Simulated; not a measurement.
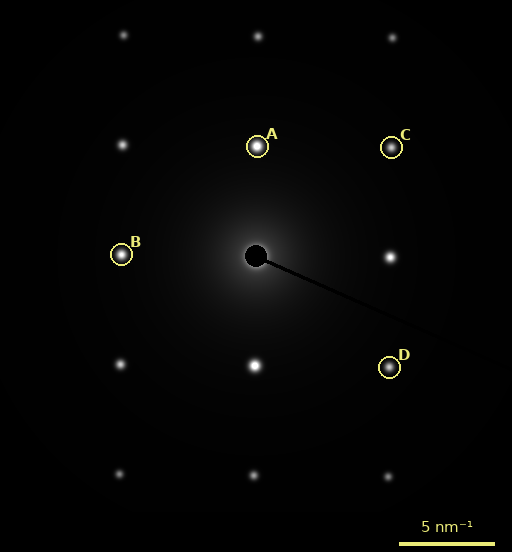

Simulated selected-area electron diffraction pattern (200 kV, kinematic approximation, thin crystal, B = 0.5 Å² for all atoms). The zone axis points towards the electron source and the pattern is seen from the source side.

P, space group Pm-3m (No. 221), a = 2.44 Å. Structure: the geometry relaxed with the program, DFT, PBE, plane waves (420 eV) with PAW, scalar-relativistic; the starting structure was generated, so it need not be a known form of this composition.

Spot A is indexed 0 -1 1 and spot B 1 -1 -1.

Q: Give hkl for C, D.

A: C = A − B = -1 0 2 (d = 1.093 Å). D = −A − B = -1 2 0 (d = 1.093 Å).

Q: Which zone axis is this?

A: The cross product of A and B is parallel to [211]; every spot obeys hu + kv + lw = 0.

Time and hardware: the PBE relaxation behind this needed 5.3 s (wall time) on one thread of Intel Xeon Platinum 8259CL (Skylake/Cascade Lake). The host was shared with other jobs. The program was a development build.
